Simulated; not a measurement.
## Band-structure calculation of ZnCd₃S₄

- system: ZnCd₃S₄ (P3m1, 8 atoms in the cell)
- method: DFT PBE, scalar-relativistic, plane waves, PAW, no spin polarisation

The structure was made by a generator, so it may or may not be a known phase.

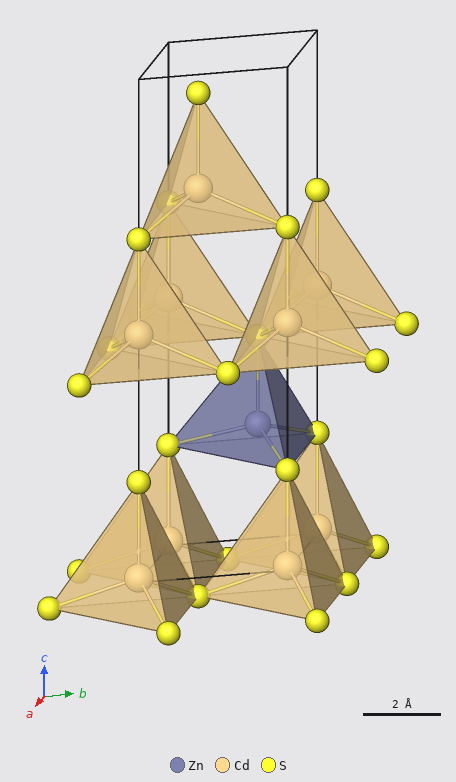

*The structure (polyhedral view of the cell of the calculation, seen slightly off an axis; polyhedra are completed across the faces of the cell). An atom can appear more than once, as a periodic image.*

Results in brief:

| quantity | value |
| --- | --- |
| outcome | converged |
| space group (tolerance 0.01 Å) | P3m1 (156) |
| electrons treated | 96 |
| free energy | −31696.0315 eV |
| Fermi energy | 6.742 eV |
| gap on the k-point mesh | 1.15 eV |
| gap on the band path | 1.15 eV |
| pressure | 0.00 GPa |
| largest force (length of the vector) | 0.003 eV/Å |
| hardware | 4 threads of Arm Neoverse V2, 24 GiB of memory available, shared host |
| wall time | 85 s (CPU time 5.6 min) |
| peak memory | 1.3 GiB |

Input:
```yaml
crystal:
  lattice:
    - [4.0987354117, 0.0, 0.0]
    - [-2.0493677058, 3.5496089899, 0.0]
    - [0.0, 0.0, 13.4890504]
  atoms:
    - { symbol: Zn, position: [0.3333333333, 0.6666666667, 0.250085] }
    - { symbol: Cd, position: [0.0, 0.0, 0.009489] }
    - { symbol: Cd, position: [0.0, 0.0, 0.492666] }
    - { symbol: Cd, position: [0.6666666667, 0.3333333333, 0.751062] }
    - { symbol: S, position: [0.0, 0.0, 0.199592] }
    - { symbol: S, position: [0.0, 0.0, 0.682037] }
    - { symbol: S, position: [0.3333333333, 0.6666666667, 0.424613] }
    - { symbol: S, position: [0.6666666667, 0.3333333333, 0.940457] }
basis:
  ecutwfc: 420
kpoints:
  mp_grid: { grid: [12, 12, 2] }
  band_path:
    path:
      - [[0.0, 0.0, 0.0], [0.5, 0.0, 0.0], [0.33333333, 0.33333333, 0.0], [0.0, 0.0, 0.0], [0.0, 0.0, 0.5], [0.5, 0.0, 0.5], [0.33333333, 0.33333333, 0.5], [0.0, 0.0, 0.5]]
      - [[0.5, 0.0, 0.5], [0.5, 0.0, 0.0]]
      - [[0.33333333, 0.33333333, 0.5], [0.33333333, 0.33333333, 0.0]]
    npoints: 14
hamiltonian:
  xc: pbe
scf:
  occupations: { method: gaussian, width: 0.02 }
  n_extra_bands: 20
output:
  forces: true
  stress: true
  eigenvalues: true
  populations: true
  dos: { projected: true, de: 0.02, nscf_kmesh: { grid: [18, 18, 3] } }
  bader: true
  write_density: true
  write_potential: true
  elf: true
  volumetric_format: npy
```

Run as:
```bash
dft run input.yaml --threads 4 --pin off --max-ram 8192MiB --backend cpu --events-out ev --progress --plain --runs-dir out
```

Output:
```
scf.n_extra_bands = 20 over 48 filled bands (N_el = 96.0): the run solves 68 bands
Engine: dft, aarch64-unknown-linux-gnu
Pseudopotentials: kind: paw
Pseudopotential: Zn, paw, valence charge 12, recommended cutoff 420 eV (normal), Zn.paw
Pseudopotential: Cd, paw, valence charge 20, recommended cutoff 420 eV (normal), Cd.paw
Pseudopotential: S, paw, valence charge 6, recommended cutoff 420 eV (normal), S.paw
Functional definition: PBE
  parameter kappa = 0.804
  parameter beta = 0.06672455060314922
  exchange = pbe_x(kappa = kappa, mu = beta*pi^2/3)
  correlation = pbe_c(beta = beta)
Crystal: 8 atoms, lattice volume = 196.251 Å³
Basis set: ecut = 420 eV, 3825 PW (Γ), exchange–correlation on 60×60×192 points (8 copies of the dense FFT grid, shifted against one another)
Bands: 68, of which v1, the nominal top of the filled ones, is band 48 counted from 1 (47 counted from 0)
Symmetry: 6 space group operations
Space group: P3m1 (ITA 156), of the structure as read, at distance tolerance 5.8e-5 Å
k-points: 38 of 288 (time reversal used)
Non-local potential: Zn, projectors of the file, l = 0: 2, l = 1: 2, l = 2: 3, l = 3: 1
Non-local potential: Cd, projectors of the file, l = 0: 3, l = 1: 2, l = 2: 2, l = 3: 1
Non-local potential: S, projectors of the file, l = 0: 2, l = 1: 2, l = 2: 2
PAW form: soft (Blöchl's): semilocal exchange-correlation on the pseudo side does not see the compensation charge
PAW one-centre angular grid: Zn, 590 points (default); XC on 64 Gauss nodes
PAW one-centre angular grid: Cd, 590 points (default); XC on 64 Gauss nodes
PAW one-centre angular grid: S, 110 points (default); XC on 64 Gauss nodes
Initial density: superposition of atomic densities (neutral atoms: chi_scale 0, normalization atom), corrected by the library's trained network
Initial wavefunctions: pseudopotential atomic-orbital guess
Functional: x = pbe(κ = 0.804, μ = 0.2195149727645171), c = pbe(β = 0.06672455060314922)
SCF iter   1: F=—  HF=-31696.029652 eV  |F-HF|=—  |Δ(HF+E_count)|=         —  Δρ=6.69e-4  dr2=2.77e-3  ethr=1.77e-3  ⟨swp⟩=6.1  Hψ=10299  notcnv=0  defer=158
preconditioner: auto → Resta (q_TF=auto, 2.422 Å⁻¹)  ε∞=4.0  [insulator: Δε(μ)=1.137 eV  Ē_g=12.915 eV  σ=0.020 eV  W_gap=1.00  n_scr=52 (ndim 8)  ℏωp=22.5 eV  f_vac=0.117  D(μ)=0.00/eV (n_scr^D=0)  ε∞_Penn≈4.0]
SCF iter   2: F=—  HF=-31696.031281 eV  |F-HF|=—  |Δ(HF+E_count)|=   1.63e-3  Δρ=3.79e-4  dr2=5.23e-4  ethr=2.88e-6  ⟨swp⟩=2.0  Hψ=4370  notcnv=0  defer=442
SCF iter   3: F=—  HF=-31696.031355 eV  |F-HF|=—  |Δ(HF+E_count)|=   7.42e-5  Δρ=1.86e-4  dr2=7.51e-5  ethr=5.45e-7  ⟨swp⟩=2.0  Hψ=3150  notcnv=0  defer=442
SCF iter   4: F=—  HF=-31696.031458 eV  |F-HF|=—  |Δ(HF+E_count)|=   1.03e-4  Δρ=9.54e-5  dr2=2.08e-5  ethr=7.82e-8  ⟨swp⟩=2.0  Hψ=2709  notcnv=0  defer=442
SCF iter   5: F=—  HF=-31696.031463 eV  |F-HF|=—  |Δ(HF+E_count)|=   4.80e-6  Δρ=4.19e-5  dr2=4.93e-6  ethr=2.17e-8  ⟨swp⟩=2.0  Hψ=2664  notcnv=0  defer=442
SCF iter   6: F=—  HF=-31696.031466 eV  |F-HF|=—  |Δ(HF+E_count)|=   3.43e-6  Δρ=1.22e-5  dr2=4.24e-7  ethr=5.14e-9  ⟨swp⟩=2.0  Hψ=3406  notcnv=0  defer=442
SCF iter   7: F=-31696.031467 eV  HF=-31696.031467 eV  |F-HF|=5.19e-8  |Δ(HF+E_count)|=   5.95e-7  Δρ=5.22e-6  dr2=5.94e-8  ethr=1.04e-10  ⟨swp⟩=15.3  Hψ=18854  notcnv=0
SCF 1 converged in 7 iterations: F = -31696.031467 eV  dr2 = 5.94e-8
  greatest PAW one-centre occupation: 1.000 electrons in one spin orbital (limit 2), on the Cd atom at site 1 (counted from 0), in its partial waves of l = 0
NSCF: frozen V_eff on 129 k-points
NSCF: frozen V_eff on 101 k-points
SCF converged after 7 iterations
Free energy (F): -31696.031467 eV
Harris-Foulkes:  -31696.031467 eV  (|F-HF|=5.19e-8)
Internal energy: -31696.031467 eV  (E = F + TS)
E sigma→0 (E₀):  -31696.031467 eV
Fermi energy:    6.741548 eV
--- Per-component energies (eV) ---
  E_band       = -1559.883063
  E_kinetic    = 2070.037858
  E_local      = -14541.840143  (includes V_loc(G=0)·N_el)
  E_nonlocal   = 830.345862
  E_hartree    = 6593.269103
  E_xc         = -1053.937666
  E_vxc        = -1063.995505  (∫ρ·V_xc dr)
  E_paw        = -16481.374435  (= ΣΔE_a)
  E_vpaw       = -2040.989895  (= ΣTr[D̂ρ^β])
  E_aug_tail   = -0.000296  (compensation charges beyond the density's cutoff)
  E_ewald      = -9112.531751
  E_smearing   = -0.000000  (= −TS)
  E_closure    = 0.000000  (closes the sum)
  Σ components = -31696.031467   (vs F -31696.031467, Δ=0.00e0)
--- Forces (eV/Å), atoms counted from 1 ---
  atom   1  Zn    -0.00000000     0.00000000    -0.00127329
  atom   2  Cd    -0.00000000     0.00000000     0.00235365
  atom   3  Cd     0.00000000    -0.00000000     0.00159297
  atom   4  Cd     0.00000000    -0.00000000     0.00212074
  atom   5  S      0.00000000    -0.00000000    -0.00262847
  atom   6  S      0.00000000     0.00000000    -0.00159805
  atom   7  S      0.00000000     0.00000000     0.00023129
  atom   8  S      0.00000000    -0.00000000    -0.00079173
  max |Σ_I F_I| component: 7.12e-6 eV/Å
--- Stress (GPa, compression-positive) ---
        0.004912       0.000000       0.000000
        0.000000       0.004912       0.000000
       -0.000000       0.000000       0.001660
  P = ⅓ Tr σ = 0.0038 GPa (0.038 kbar)
--- Band table (eV; the first three rows and the last of 38) ---
  k-point 0: bands = ["-95.1096", "-95.1035", "-95.0993", "-56.1830", "-56.1830", "-56.1797", "-56.1769", "-56.1769", "-56.1735", "-56.1735", "-56.1732", "-56.1671", "-6.2084", "-5.9352", "-5.8580", "-5.6510", "-1.4582", "-1.4582", "-1.4286", "-1.4204", "-1.4204", "-1.3896", "-1.3896", "-1.2931", "-1.0533", "-1.0533", "-1.0372", "-1.0372", "-1.0143", "-1.0143", "-0.9118", "0.0886", "0.0886", "0.2357", "0.3680", "0.3680", "1.7287", "3.5413", "3.6429", "5.2682", "5.2682", "5.7176", "5.7176", "5.8441", "5.8441", "6.0237", "6.1646", "6.1646", "7.3182", "8.6784", "9.1188", "9.2798", "11.9745", "12.3555", "12.3555", "12.4244", "12.8747", "13.0134", "13.0134", "13.2655", "13.2655", "13.5874", "13.5874", "14.1138", "16.3585", "16.3585", "16.6967", "16.6967"]
  k-point 1: bands = ["-95.1096", "-95.1035", "-95.0993", "-56.1830", "-56.1830", "-56.1797", "-56.1769", "-56.1769", "-56.1735", "-56.1735", "-56.1732", "-56.1671", "-6.1912", "-6.0115", "-5.7561", "-5.6938", "-1.4579", "-1.4579", "-1.4566", "-1.4211", "-1.4211", "-1.3892", "-1.3892", "-1.2145", "-1.0540", "-1.0540", "-1.0360", "-1.0360", "-1.0148", "-1.0148", "-0.9705", "0.0886", "0.0886", "0.1957", "0.3680", "0.3680", "2.2711", "2.3828", "4.9584", "5.0933", "5.2860", "5.2860", "5.6178", "5.6178", "5.9953", "5.9953", "6.0953", "6.0953", "8.1170", "8.2096", "8.9366", "9.3467", "12.1055", "12.3830", "12.3830", "12.4598", "12.8666", "12.9422", "12.9422", "13.3889", "13.3889", "13.4774", "13.4774", "13.9403", "16.5875", "16.5875", "16.8312", "16.8312"]
  k-point 2: bands = ["-95.1096", "-95.1035", "-95.0993", "-56.1830", "-56.1830", "-56.1797", "-56.1770", "-56.1770", "-56.1735", "-56.1735", "-56.1732", "-56.1671", "-6.1795", "-5.9143", "-5.8387", "-5.6385", "-1.4477", "-1.4426", "-1.4258", "-1.4086", "-1.4001", "-1.3799", "-1.3761", "-1.2807", "-1.0604", "-1.0539", "-1.0442", "-1.0366", "-1.0232", "-1.0123", "-0.8848", "0.0913", "0.0975", "0.2411", "0.3663", "0.3681", "1.7770", "3.5093", "3.6293", "4.9832", "5.1861", "5.4573", "5.5892", "5.6472", "5.7381", "5.7782", "6.0011", "6.1179", "7.7600", "8.9501", "9.3702", "9.5340", "11.8243", "12.2107", "12.3220", "12.4865", "12.7234", "12.9997", "13.1294", "13.3155", "13.3687", "13.3831", "13.7386", "14.1094", "15.8406", "16.0749", "16.6348", "16.9160"]
  k-point 37: bands = ["-95.1096", "-95.1034", "-95.0993", "-56.1834", "-56.1833", "-56.1796", "-56.1773", "-56.1773", "-56.1739", "-56.1739", "-56.1731", "-56.1671", "-5.6226", "-5.5667", "-5.5576", "-5.4973", "-1.3662", "-1.3109", "-1.2638", "-1.2524", "-1.2445", "-1.1176", "-1.1034", "-1.0682", "-1.0629", "-1.0591", "-1.0531", "-1.0336", "-0.7217", "-0.5055", "-0.5043", "0.2178", "0.2848", "0.3011", "0.3603", "0.5572", "1.9031", "2.3483", "2.3577", "2.4369", "3.2882", "3.5925", "4.0200", "4.0327", "4.5795", "4.7612", "4.7870", "4.8066", "10.4681", "10.6160", "10.7740", "10.8109", "11.4276", "11.6857", "12.3318", "12.7769", "13.0006", "13.4075", "13.4382", "13.5072", "14.6019", "14.7695", "15.0272", "15.4648", "15.6880", "15.7730", "16.4949", "16.7120"]
--- Löwdin populations: 8 sites ---
  site symbol       q [e]
     0     Zn     10.7513
     1     Cd     18.7385
     2     Cd     18.7295
     3     Cd     18.7330
     4      S      7.0540
     5      S      7.0757
     6      S      7.0770
     7      S      7.0791
  spilling = 0.007937 (of n_electrons = 96.000000)
--- Bader charges: 8 sites ---
  site symbol  charge [e]  shift [e]
     0     Zn      0.8959     0.0005
     1     Cd      0.8470     0.0035
     2     Cd      0.8605     0.0035
     3     Cd      0.8545     0.0035
     4      S     -0.8863     0.0010
     5      S     -0.8557     0.0035
     6      S     -0.8581     0.0020
     7      S     -0.8576     0.0035
  estimated error of the sums over rays = 2.8e-4 e
```

File bader_charges.tsv:
```
# site	symbol	x_ang	y_ang	z_ang	partial_charge_e	electrons	volume_ang3	relative_density_drop	shared_charge_e	partial_wave_shift_e
# quadrature_error_electrons = 2.8e-4
0	Zn	0.0000	2.3664	3.3734	0.89586	29.10414	15.66	-	0.89586	0.00051
1	Cd	0.0000	0.0000	0.1280	0.84697	47.15303	21.28	-	0.84697	0.00348
2	Cd	0.0000	0.0000	6.6456	0.86046	47.13954	21.07	-	0.86046	0.00347
3	Cd	2.0494	1.1832	10.1311	0.85450	47.14550	21.59	-	0.85450	0.00353
4	S	0.0000	0.0000	2.6923	-0.88635	16.88635	29.81	-	-0.88635	0.00095
5	S	0.0000	0.0000	9.2000	-0.85573	16.85573	29.12	-	-0.85573	0.00353
6	S	0.0000	2.3664	5.7276	-0.85810	16.85810	28.39	-	-0.85810	0.00197
7	S	2.0494	1.1832	12.6859	-0.85762	16.85762	29.34	-	-0.85762	0.00352
```

File populations.tsv:
```
# site	symbol	l	j	q
# orbitals = lowdin
# n_electrons = 96.000000
# spilling = 0.007937
0	Zn	0_4S	-	0.768991
0	Zn	2_3D	-	9.982280
1	Cd	0_4S	-	1.996984
1	Cd	0_5S	-	0.762859
1	Cd	1_4P	-	5.999236
1	Cd	2_4D	-	9.979413
2	Cd	0_4S	-	1.996916
2	Cd	0_5S	-	0.754767
2	Cd	1_4P	-	5.999195
2	Cd	2_4D	-	9.978649
3	Cd	0_4S	-	1.996959
3	Cd	0_5S	-	0.757697
3	Cd	1_4P	-	5.999177
3	Cd	2_4D	-	9.979151
4	S	0_3S	-	1.882560
4	S	1_3P	-	5.171397
5	S	0_3S	-	1.879275
5	S	1_3P	-	5.196411
6	S	0_3S	-	1.875647
6	S	1_3P	-	5.201398
7	S	0_3S	-	1.879774
7	S	1_3P	-	5.199339
```

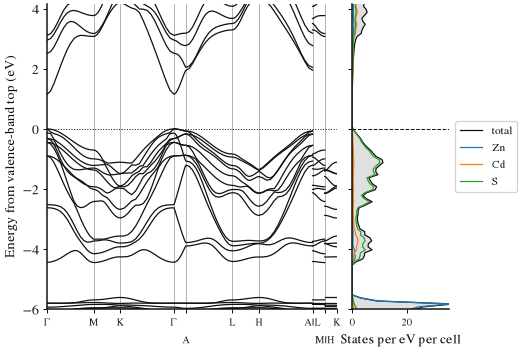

*Band structure along Γ–M–K–Γ–A–L–H–A|L–M|H–K and density of states (projected on Löwdin-orthogonalised atomic shells), with energies from the valence-band top.*

There is a gap of 1.15 eV on this path, direct, at Γ.

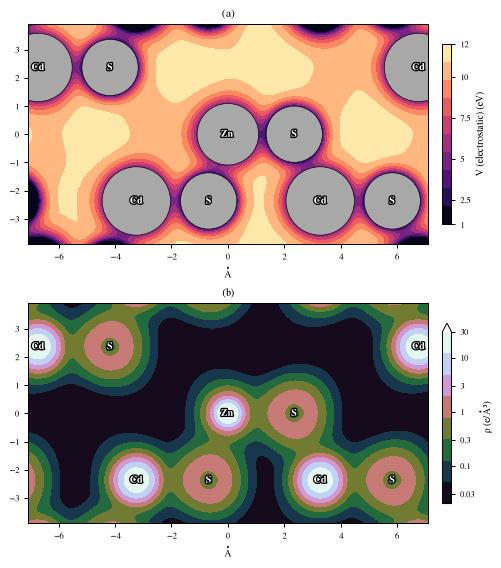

*(a) electrostatic potential (local pseudopotential plus Hartree) felt by an electron; (b) valence charge density (pseudo) on the (110) plane of the conventional cell. Grey discs, where drawn, cover atomic cores.*

The section cuts through Zn, Cd and S sites. Zn–S (2.35 Å): ρ is about 0.48 e/Å³ halfway. Cd–S (2.54 Å): ρ at the midpoint is about 0.41 e/Å³. Zn–S (2.46 Å): ρ at the midpoint is about 0.41 e/Å³. Away from the nuclei the density in this plane falls to 0.006 e/Å³ at its lowest. Outside the cores the potential energy rises away from the atoms and is highest about 2.5 Å from the nearest atoms; outside the discs it spans about 10 eV, and its zero is arbitrary. The fields are those of the smooth PAW valence density.

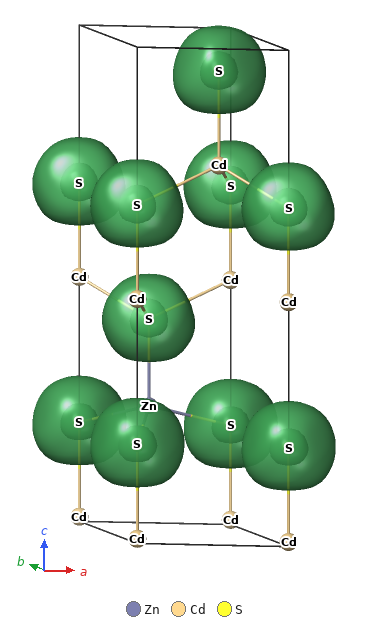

*Isosurface of the ELF at 0.65 (green), seen slightly off an axis. Core shells and regions of very low density are left out. Sticks mark near contacts. The outline is the cell set on symmetry axes.*

Along the contacts the grid gives the following. Zn–S (2.35 Å): the ELF is about 0.55 at the midpoint. Cd–S (2.54 Å): the ELF is about 0.35 at the midpoint.
